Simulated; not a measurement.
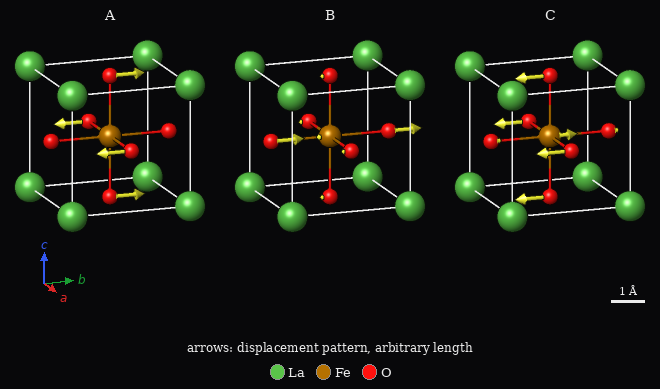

Three optical modes of solid LaFeO3 (a generated structure) at the zone centre, in no order (one member of each degenerate set). The yellow arrows give the relative displacements of the atoms. Style: ball-and-stick. Shown: the cell of the calculation, slightly off an axis. Only the shorter bonds are drawn.

All numbers below come from an electronic-structure code, DFT PBE, scalar-relativistic, plane waves, PAW. Settings: plane-wave cutoff 420 eV; k-point mesh 10 × 10 × 10; occupations gaussian; smearing width 0.2 eV; collinear spin.

The frequencies depend somewhat on the k-mesh and the smearing.

### Rank the modes by frequency, softest first.

A (233 cm⁻¹), C (333 cm⁻¹), B (595 cm⁻¹). A, T₂u: The La and Fe atoms stay at rest; all motion is along b; atoms of one kind move against one another, with no net shift of their sublattice. C, T₁u: All motion is along b; the kinetic energy is shared as O 57 %, Fe 42 %, La 1 %. B, T₁u: The La atoms stay at rest; all motion is along b; it stretches short Fe–O bonds (1.93 Å); the kinetic energy is shared as O 89 %, Fe 11 %. The crystal is metallic in this run.

The PBE phonon run behind this took 10 min on one thread of Arm Neoverse V2, with a peak memory of 1.7 GiB. Launch command: `dft run input.yaml --threads 1 --pin off --max-ram 2560MiB --backend cpu --events-out ev --progress --plain --runs-dir out`. The host was shared, and the program was a development build.
